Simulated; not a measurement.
```
CELL_PARAMETERS angstrom
3.68918 0.00000 0.00000
0.00000 8.24925 0.00000
0.00000 0.00000 24.07417
ATOMIC_POSITIONS crystal
Zn 0.50000 0.70000 0.31154
La 0.00000 0.40000 0.34580
Zn 0.50000 0.10000 0.38007
La 0.00000 0.80000 0.41434
Zn 0.50000 0.50000 0.44860
La 0.00000 0.20000 0.48287
Zn 0.50000 0.90000 0.51713
La 0.00000 0.60000 0.55140
Zn 0.50000 0.30000 0.58566
La 0.00000 0.00000 0.61993
Zn 0.50000 0.70000 0.65420
La 0.00000 0.40000 0.68846
```

Built by placing these elements on a known structure type; not relaxed (largest force 0.5 eV/Å).

These are results of DFT PBEsol, scalar-relativistic, plane waves, PAW, not measurements.

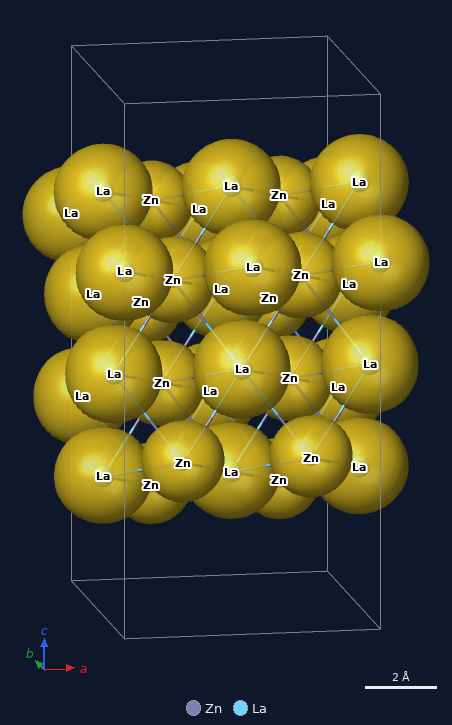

LaZn (slab). Isosurface of the valence electron density at 0.2 e/Å³ (yellow), seen slightly off an axis. Sticks mark near contacts.

Core electrons are frozen (PAW), and the valence fields are smoothed inside the atomic spheres.

### Which contacts does the surface bridge?

At this value the density breaks into separate islands; it holds about 80 % of the electrons treated as valence (semicore included). It bridges none of the near contacts. It is pinched off along the shortest La–Zn (3.19 Å) contacts. On the grid the lowest density along these lines, outside the cores, is 0.15 e/Å³ (La–Zn, 3.19 Å).

### Does the calculation give a band gap?

It has no gap at the Fermi level at this level of theory.

The PBEsol single point behind this (12 atoms in its input) took 61 s of wall time on 4 threads of Arm Neoverse V1, with a peak memory of 1.9 GiB. Launch command: `dft run input.yaml --threads 4 --pin off --max-ram 10240MiB --backend cpu --events-out ev --progress --plain --runs-dir out`. The host was shared with other jobs. The program was a development build.
